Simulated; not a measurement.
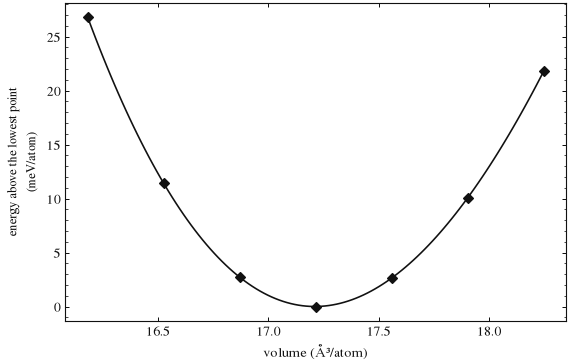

The plot gives the computed energy above the lowest point against volume.

Calculation (development build): equation of state of a cubic crystal from periodic Kohn-Sham density functional theory without spin, third-order Birch-Murnaghan fit to the free energies; pressure corrected for the finite basis. Level: PBE.

**For which of these solids was it computed?**
A. Eu, Fd-3m (No. 227)
B. Fe, Fm-3m (No. 225)
C. LaO, Fm-3m (No. 225)

C, LaO: energy above the lowest point from 0.0 meV/atom to 26.8 meV/atom, V0 17.21 Å³/atom, B0 125 GPa. The others give: Fe, energy above the lowest point from 0.0 meV/atom to 36.1 meV/atom, V0 10.26 Å³/atom, B0 285 GPa; Eu, energy above the lowest point from 0.0 meV/atom to 29.9 meV/atom, V0 20.71 Å³/atom, B0 110 GPa.

For Eu, limits of the calculation: cubic model structure, not the ambient form; open f shell treated without spin.

For Fe, limits of the calculation: cubic model structure, not the ambient form; known magnet treated without spin, far from its ground state.

For LaO, limits of the calculation: modest k-mesh, values are not fully converged in k.
